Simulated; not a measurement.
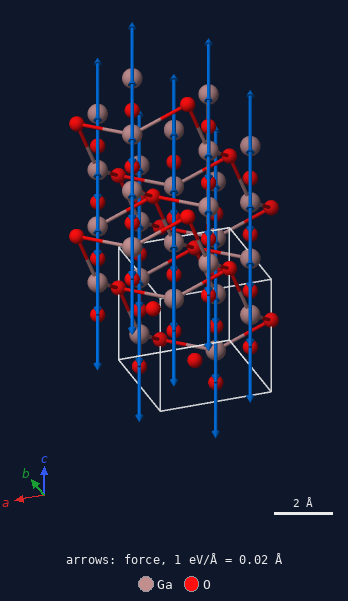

Starting geometry of solid Ga$_{2}$O$_{3}$ (a generated structure, set up in I4mm) (coarse preliminary run) with the computed forces as blue arrows. Style: ball-and-stick. Shown: the conventional cell (2 times the calculation's cell), repeated 1 × 2 × 2 with one cell outlined, from a free direction. Lengths and directions refer to the drawn axes.

Method: DFT PBE, scalar-relativistic, plane waves, PAW. Set-up: plane-wave cutoff 420 eV; k-point mesh 6 × 6 × 6; occupations gaussian; smearing width 0.1 eV; no spin polarisation; cell and atoms relaxed; force threshold 0.04 eV/Å; at most 70 steps.

What follows when this structure is relaxed?

Answer. It isn't relaxed: the largest force vector, on O atoms, is 173.26 eV/Å. The final displacements have little in common with the starting forces (cosine between the two patterns 0.20). After 17 accepted moves (20 points after the start) the energy has fallen by 24019 meV per atom. The largest force component goes from 170 to 0.0013 eV/Å. Pressure: 941.53 GPa at the start and 0.04 GPa at the end. At 3 points the geometry stayed and the basis and grid were re-selected for the new cell (energy shift of 844 meV per atom at most each time). The largest move relative to the cell is that of an O atom, 1.12 Å along −c. Largest moves by element: O 1.12 Å, Ga 0.16 Å. Cell: a = b 4.109 → 4.337 Å (+5.6 %), c 4.410 → 7.033 Å (+59.5 %). Volume +77.7 %. Near-neighbour distances that change, for instance: Ga–Ga 2.205 → 3.516 Å, Ga–O 0.946 → 1.758 Å, Ga–O 1.259 → 1.758 Å, Ga–O 2.205 → 2.169 Å. Near contacts open: Ga–Ga (2.21 → 3.52 Å). Among the angles between lasting bonds that change: O–Ga–O 137.4° → 180.0°, Ga–O–Ga 137.4° → 180.0°, O–Ga–O 111.3° → 90.0°. The space group (tolerance 0.01 Å) goes from I4mm (No. 107) to I4/mmm (No. 139). Cost: 2.6 min on 1 thread of Intel(R) Xeon(R) Platinum 8259CL CPU @ 2.50GHz (Skylake/Cascade Lake), on a shared host, peak memory 0.43 GiB.
